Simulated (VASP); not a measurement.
**Band-structure calculation of Si (part 2 of 2)**

Si (2 atoms in the cell); DFT, PBE, plane waves, PAW (VASP 6.6.1); cutoff 520 eV, 8×8×8 k-mesh, Fermi–Dirac smearing of 0.02 eV. The structure was built on a prototype by a generator. The geometry comes from this level: r2SCAN (a point of a series of strains).

Geometry of the input (Å; fractional positions):
```
0.0000  2.7221  2.7221
2.7221  0.0000  2.7221
2.7221  2.7221  0.0000
Si -0.0000  0.0000  -0.0000
Si 0.2500  0.2500  0.2500
```

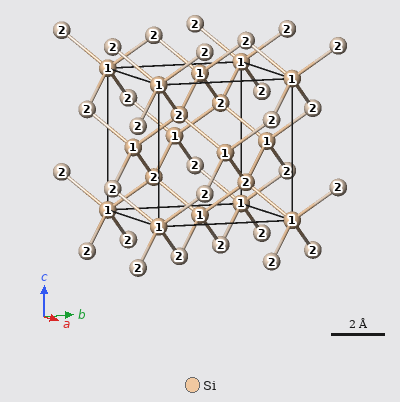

*The structure (ball-and-stick view of the cell 4 times as large as that of the calculation, set on its symmetry axes, seen slightly off an axis; neighbours outside the cell are drawn fainter; atoms are numbered from 1 in the order of the input).*

Parts of OUTCAR, continued
```
 k-point    13 :       0.2500    0.2500    0.0000
  band No.  band energies     occupation
      1      -5.0793      2.00000
      2       2.2366      2.00000
      3       3.8783      2.00000
      4       3.8783      2.00000
      5       6.8906      0.00000
      6       8.8869      0.00000
      7      11.4853      0.00000
      8      11.4853      0.00000
      9      13.7487      0.00000
     10      14.6701      0.00000
     11      17.1421      0.00000

 k-point    14 :       0.3750    0.2500    0.0000
  band No.  band energies     occupation
      1      -4.3741      2.00000
      2       0.8228      2.00000
      3       3.1032      2.00000
      4       3.5621      2.00000
      5       7.1107      0.00000
      6       8.6501      0.00000
      7      11.7187      0.00000
      8      11.9989      0.00000
      9      15.7108      0.00000
     10      15.8623      0.00000
     11      17.3763      0.00000

 k-point    15 :       0.5000    0.2500    0.0000
  band No.  band energies     occupation
      1      -3.4557      2.00000
      2      -0.6070      2.00000
      3       2.2454      2.00000
      4       3.5649      2.00000
      5       7.2804      0.00000
      6      10.1943      0.00000
      7      11.4632      0.00000
      8      11.6560      0.00000
      9      15.9209      0.00000
     10      16.2619      0.00000
     11      17.8715      0.00000

 k-point    16 :      -0.3750    0.2500    0.0000
  band No.  band energies     occupation
      1      -3.2539      2.00000
      2      -0.8623      2.00000
      3       1.7909      2.00000
      4       3.8807      2.00000
      5       7.6013      0.00000
      6      11.1946      0.00000
      7      11.2191      0.00000
      8      12.6851      0.00000
      9      13.7209      0.00000
     10      13.7275      0.00000
     11      18.2949      0.00000

 k-point    17 :      -0.2500    0.2500    0.0000
  band No.  band energies     occupation
      1      -4.1247      2.00000
      2       0.2888      2.00000
      3       2.0312      2.00000
      4       4.4346      2.00000
      5       8.1987      0.00000
      6      10.5280      0.00000
      7      10.8668      0.00000
      8      11.8637      0.00000
      9      12.1999      0.00000
     10      15.3492      0.00000
     11      18.3298      0.00000

 k-point    18 :       0.3750    0.3750    0.0000
  band No.  band energies     occupation
      1      -3.7753      2.00000
      2       0.0210      2.00000
      3       3.1666      2.00000
      4       3.1666      2.00000
      5       6.3804      0.00000
      6       7.3050      0.00000
      7      13.7564      0.00000
      8      13.7564      0.00000
      9      16.1664      0.00000
     10      16.3946      0.00000
     11      18.7205      0.00000

 k-point    19 :       0.5000    0.3750    0.0000
  band No.  band energies     occupation
      1      -2.8845      2.00000
      2      -1.0573      2.00000
      3       2.3460      2.00000
      4       3.0908      2.00000
      5       6.6600      0.00000
      6       7.7260      0.00000
      7      13.9857      0.00000
      8      14.0633      0.00000
      9      16.4650      0.00000
     10      16.5275      0.00000
     11      18.0297      0.00000

 k-point    20 :      -0.3750    0.3750    0.0000
  band No.  band energies     occupation
      1      -2.4513      2.00000
      2      -1.4498      2.00000
      3       1.4886      2.00000
      4       3.3464      2.00000
      5       6.9672      0.00000
      6       9.8747      0.00000
      7      13.1909      0.00000
      8      13.7304      0.00000
      9      13.9361      0.00000
     10      14.2491      0.00000
     11      20.4138      0.00000

 k-point    21 :       0.5000    0.5000    0.0000
  band No.  band energies     occupation
      1      -2.0371      2.00000
      2      -2.0371      2.00000
      3       2.9225      2.00000
      4       2.9225      2.00000
      5       6.4771      0.00000
      6       6.4771      0.00000
      7      15.8036      0.00000
      8      15.8036      0.00000
      9      16.7014      0.00000
     10      16.7014      0.00000
     11      18.2461      0.00000

 k-point    22 :       0.3750    0.2500    0.1250
  band No.  band energies     occupation
      1      -4.8337      2.00000
      2       1.4724      2.00000
      3       3.0625      2.00000
      4       4.3355      2.00000
      5       8.1987      0.00000
      6       9.6301      0.00000
      7       9.9483      0.00000
      8      11.2324      0.00000
      9      13.5148      0.00000
     10      15.9535      0.00000
     11      16.7983      0.00000

 k-point    23 :       0.5000    0.2500    0.1250
  band No.  band energies     occupation
      1      -3.9521      2.00000
      2      -0.0678      2.00000
      3       2.4561      2.00000
      4       3.8392      2.00000
      5       8.6257      0.00000
      6       9.2981      0.00000
      7      10.7570      0.00000
      8      11.6675      0.00000
      9      14.7414      0.00000
     10      15.4482      0.00000
     11      17.7181      0.00000

 k-point    24 :      -0.3750    0.2500    0.1250
  band No.  band energies     occupation
      1      -3.3063      2.00000
      2      -1.0036      2.00000
      3       2.3264      2.00000
      4       3.6120      2.00000
      5       8.8051      0.00000
      6       8.8891      0.00000
      7      11.6409      0.00000
      8      12.8505      0.00000
      9      13.1179      0.00000
     10      16.3079      0.00000
     11      17.4003      0.00000

 k-point    25 :       0.5000    0.3750    0.1250
  band No.  band energies     occupation
      1      -3.5787      2.00000
      2      -0.1966      2.00000
      3       2.4184      2.00000
      4       3.0173      2.00000
      5       7.7028      0.00000
      6       8.4032      0.00000
      7      11.4822      0.00000
      8      13.7063      0.00000
      9      15.8867      0.00000
     10      15.9350      0.00000
     11      18.5667      0.00000

 k-point    26 :      -0.3750    0.3750    0.1250
  band No.  band energies     occupation
      1      -2.7115      2.00000
      2      -1.1575      2.00000
      3       1.7267      2.00000
      4       2.8183      2.00000
      5       8.1433      0.00000
      6      10.0285      0.00000
      7      11.0070      0.00000
      8      13.1613      0.00000
      9      14.1214      0.00000
     10      16.7926      0.00000
     11      17.9254      0.00000

 k-point    27 :      -0.2500    0.3750    0.1250
  band No.  band energies     occupation
      1      -3.0596      2.00000
      2      -0.7963      2.00000
      3       1.5615      2.00000
      4       3.1908      2.00000
      5       8.6195      0.00000
      6      10.2860      0.00000
      7      10.9501      0.00000
      8      12.7583      0.00000
      9      13.5864      0.00000
     10      14.9640      0.00000
     11      19.7841      0.00000

 k-point    28 :      -0.3750    0.5000    0.1250
  band No.  band energies     occupation
      1      -1.9606      2.00000
      2      -1.9606      2.00000
      3       2.3651      2.00000
      4       2.3651      2.00000
      5       7.7285      0.00000
      6       7.7285      0.00000
      7      13.5656      0.00000
      8      13.5656      0.00000
      9      16.2848      0.00000
     10      16.2848      0.00000
     11      18.5767      0.00000

 k-point    29 :      -0.2500    0.5000    0.2500
  band No.  band energies     occupation
      1      -1.8766      2.00000
      2      -1.8766      2.00000
      3       1.9342      2.00000
      4       1.9342      2.00000
      5      10.0208      0.00000
      6      10.0208      0.00000
      7      10.7313      0.00000
      8      10.7313      0.00000
      9      16.2866      0.00000
     10      16.2866      0.00000
     11      18.7326      0.00000

  Total        0.3104152      0.3104152      0.3104152      0.0000000     -0.0000000      0.0000000
  in kB       12.3282754     12.3282754     12.3282754      0.0000000     -0.0000000      0.0000000
  external PRESSURE =      12.3282754 kB  Pullay stress =       0.0000000 kB

 POSITION                                       TOTAL-FORCE (eV/Angst)
 -----------------------------------------------------------------------------------
      0.00000      0.00000      0.00000         0.000000      0.000000      0.000000
      1.36106      1.36106      1.36106        -0.000000     -0.000000     -0.000000
 -----------------------------------------------------------------------------------
    total drift:                               -0.000000     -0.000000     -0.000000

  FREE ENERGIE OF THE ION-ELECTRON SYSTEM (eV)
  ---------------------------------------------------
  free  energy   TOTEN  =       -10.8439783059 eV

  energy  without entropy=      -10.8439783043  energy(sigma->0) =      -10.84397831
```

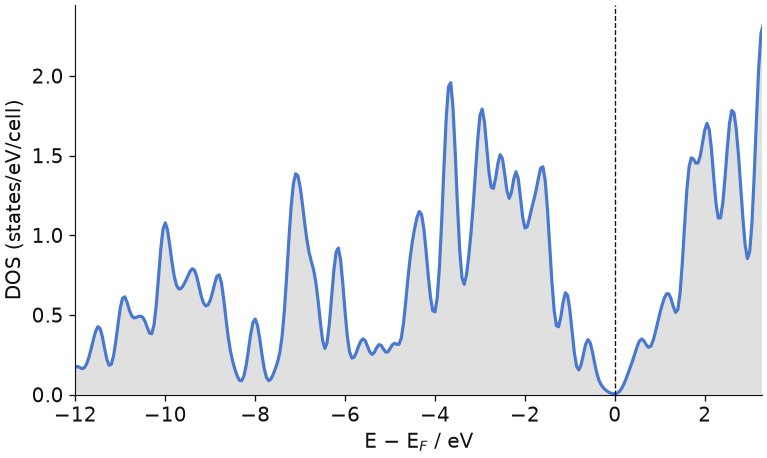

*Density of states (the curve is built from the levels of the k mesh with Gaussians 0.3 eV wide, which also blur the band edges), with energies from the Fermi level.*

Small ripples come from the finite k-point mesh.

Summary

| quantity | value |
| --- | --- |
| outcome | converged |
| space group (tolerance 0.01 Å) | Fd-3m (227) |
| electrons treated | 8 |
| free energy | −10.8440 eV |
| Fermi energy | 6.059 eV |
| band gap | 0.59 eV |
| pressure | 1.23 GPa |
| largest force (length of the vector) | under 0.001 eV/Å |
| wall time | 12 s |
| peak memory | 0.16 GiB |
